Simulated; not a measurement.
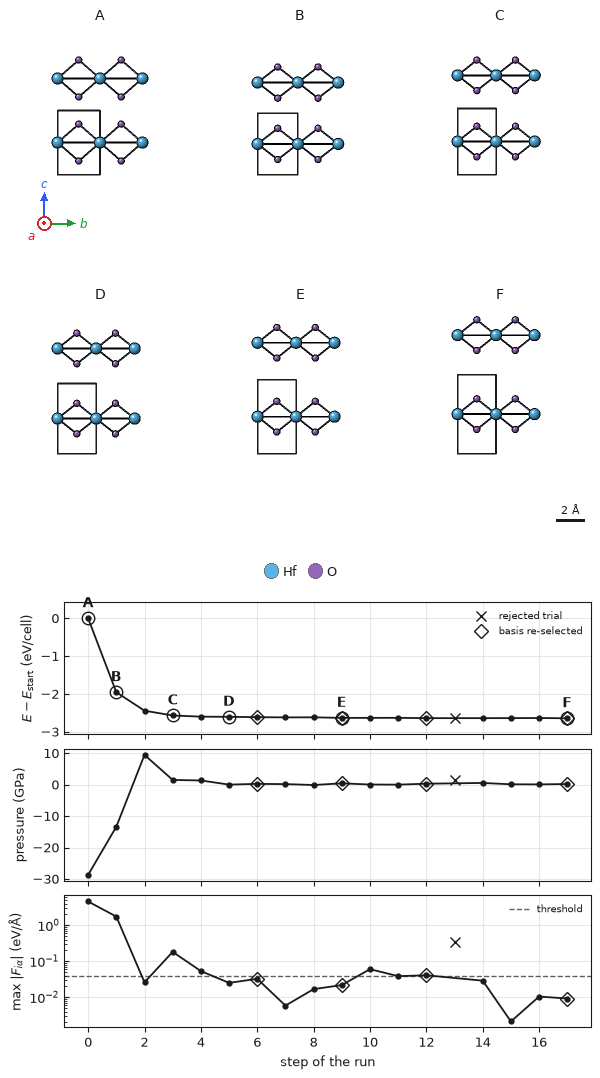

Frames of a relaxation of solid HfO$_{2}$ (a generated structure, set up in P4/mmm) (coarse preliminary run), marked on the history of the run. A ball-and-stick model of the cell of the calculation, repeated 1 × 2 × 2 with one cell outlined, seen along the a axis.

Computed with DFT PBE, scalar-relativistic, plane waves, PAW. (plane-wave cutoff 420 eV; k-point mesh 6 × 6 × 4; occupations gaussian; smearing width 0.1 eV; no spin polarisation; cell and atoms relaxed; force threshold 0.04 eV/Å; at most 70 steps)

Describe the path.

Answer. After 12 accepted moves (17 points after the start) the energy has fallen by 2.643 eV per cell of the calculation. The largest force component goes from 4.6 to 0.0092 eV/Å. The pressure goes from −28.69 to 0.20 GPa. The line search rejected the trial step at point 13 of the run, counted from 0. At 4 points the geometry stayed and the basis and grid were re-selected for the new cell (energy shift of 14.7 meV per cell of the calculation at most each time). The largest moves relative to the cell, 0.54 Å, are those of O atoms. Hf stays in place. Cell: a = b 3.082 → 2.795 Å (−9.3 %), c 4.660 → 5.740 Å (+23.2 %). Volume +1.3 %. Among the contacts that change: Hf–O 2.560 → 2.269 Å, Hf–Hf 3.082 → 2.795 Å. Bond angles that change, for instance: Hf–O–Hf 116.7° → 121.1°. The space group stays P4/mmm (No. 123). Energy changes below include the shifts from bases selected anew. From step 0 to 1: O atoms move most (0.15 Å), volume −13.5 %, energy −1.954 eV per cell of the calculation. From step 1 to 3: O atoms move most (0.12 Å), volume −1.3 %, energy −0.615 eV per cell of the calculation. From step 3 to 5: O atoms move most (0.06 Å), volume +5.8 %, energy −35.6 meV per cell of the calculation. From step 5 to 9: O atoms move most (0.06 Å), volume +5.0 %, energy −27.6 meV per cell of the calculation. From step 9 to 17: O atoms move most (0.08 Å), volume +6.8 %, energy −10.7 meV per cell of the calculation.

```csv
step,"E − E(0), meV/atom","largest force component, eV/Å","pressure, GPa","volume, Å³/atom",note
0,0.00,4.5526,-28.69,14.758,
1,-651.17,1.7361,-13.38,12.763,
2,-814.03,0.0259,9.47,11.797,
3,-856.23,0.1814,1.50,12.596,
4,-866.41,0.0532,1.34,12.983,
5,-868.09,0.0250,0.02,13.326,
6,-871.01,0.0324,0.25,13.326,"same geometry, new basis"
7,-872.90,0.0059,0.18,13.704,
8,-872.40,0.0168,-0.10,13.993,
9,-877.30,0.0218,0.43,13.993,"same geometry, new basis"
10,-877.19,0.0600,0.05,14.359,
11,-876.87,0.0385,0.01,14.483,
12,-879.63,0.0407,0.31,14.483,"same geometry, new basis"
13,-878.22,0.3313,1.61,14.483,rejected
14,-879.64,0.0288,0.55,14.483,
15,-879.35,0.0021,0.12,14.697,
16,-878.48,0.0104,0.09,14.949,
17,-880.86,0.0092,0.20,14.949,"same geometry, new basis"
```

Cost: the PBE cell relaxation behind this (3 atoms in its input) needed 2 min of wall time on one thread of Intel Xeon at 2.5 GHz (Skylake/Cascade Lake), with a peak memory of 0.36 GiB. Launch command: `dft run input.yaml --threads 1 --pin off --max-ram 2560MiB --backend cpu --events-out ev --progress --plain --runs-dir out`. The host was shared with other jobs. The program was a development build.
